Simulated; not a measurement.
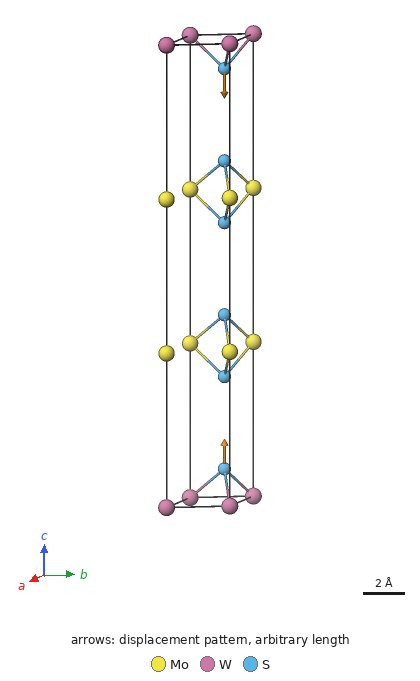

One vibrational mode of a crystal of Mo₂WS₆ (a generated structure) at the zone centre. Displacements are drawn as orange arrows; their common scale and sign are arbitrary. Style: ball-and-stick. Shown: the cell of the calculation, slightly off an axis.

Computed with an electronic-structure code, DFT PBE, scalar-relativistic, plane waves, PAW. Settings: plane-wave cutoff 420 eV; k-point mesh 12 × 12 × 2; occupations fixed; no spin polarisation.

Frequencies are those without the non-analytic (LO–TO) term.

### What mode is this, and where does it lie in the spectrum?

This is the A₁′ mode at 407 cm⁻¹, optical level 9 of 11, counted from below (close levels taken together), Raman-active by symmetry. The Mo and W atoms stay at rest; all motion is along c; atoms of one kind move against one another, with no net shift of their sublattice.

Limits of the set-up: without a dispersion correction the spacing of layers or molecules that only dispersion holds together is unreliable.

The PBE phonon run behind this took 40 min of wall time on 4 threads of Arm Neoverse N1, with a peak memory of 3.6 GiB. Command: `dft run input.yaml --threads 4 --pin off --max-ram 8192MiB --backend cpu --events-out ev --progress --plain --runs-dir out`. The host was shared, and the program was a development build.
